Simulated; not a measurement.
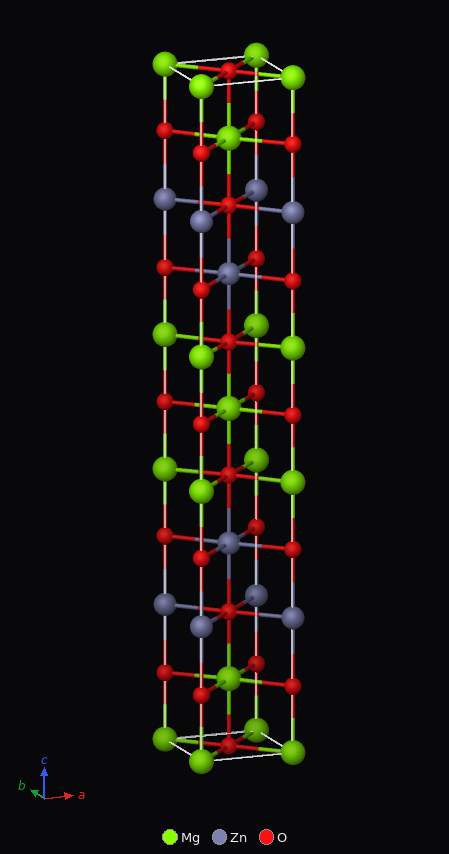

The figure gives a ball-and-stick picture of the atoms, viewed slightly off an axis. One conventional unit cell is outlined, and atoms on its boundary appear in each equivalent place.

Mg3Zn2O5, space group I4/mmm (No. 139), a = 3.031 Å, b = 3.031 Å, c = 21.441 Å, α = 90.00°, β = 90.00°, γ = 90.00°. It goes back to a structure type filled with these elements by a generator (whether the compound takes this form wasn't checked). Earlier steps of the study, as a rule a relaxation of our own, may have changed the cell and positions, so they can lie some per cent off the listed ones. It was the input of a calculation with the program.

This one geometry was computed with an electronic-structure code (DFT, plane waves, PAW) at three levels of theory: PBE, PBEsol and r2SCAN.

> Which level gives the highest pressure at this volume, and what does that say about its equilibrium volume?

Highest: PBE (0.0 GPa), which points to the largest equilibrium volume. Lowest, with the smallest volume: r2SCAN (-6.3 GPa). Levels within 0.5 GPa of each other can't be told apart.

> How does the band gap change with the level of theory?

PBEsol: a gap of 1.97 eV, indirect; PBE: a gap of 2.05 eV, indirect; r2SCAN: a gap of 2.69 eV, indirect.

> Collect the results in a table.

| level | cutoff (eV) | k-mesh of the run's cell | gap (eV) | pressure (GPa) |
| --- | --- | --- | --- | --- |
| PBE | 420 | 12×12×12 | 2.05 | 0.0 |
| PBEsol | 420 | 12×12×12 | 1.97 | -5.6 |
| r2SCAN | 500 | 12×12×12 | 2.69 | -6.3 |

Gaps are taken on the k-mesh, the band path or extra points of each run.

Wall times with 10 atoms in the input: PBEsol single point, 2.1 min; PBE single point, 2.4 min; r2SCAN single point, 3.7 min. They ran on 4 threads of Intel Xeon at 2.5 GHz (Skylake/Cascade Lake). Launch command: `dft run input.yaml --threads 4 --pin off --max-ram 8192MiB --backend cpu --events-out ev --progress --plain --runs-dir out`. Each time covers all that its run computed. The hosts were shared, and the program was a development build.
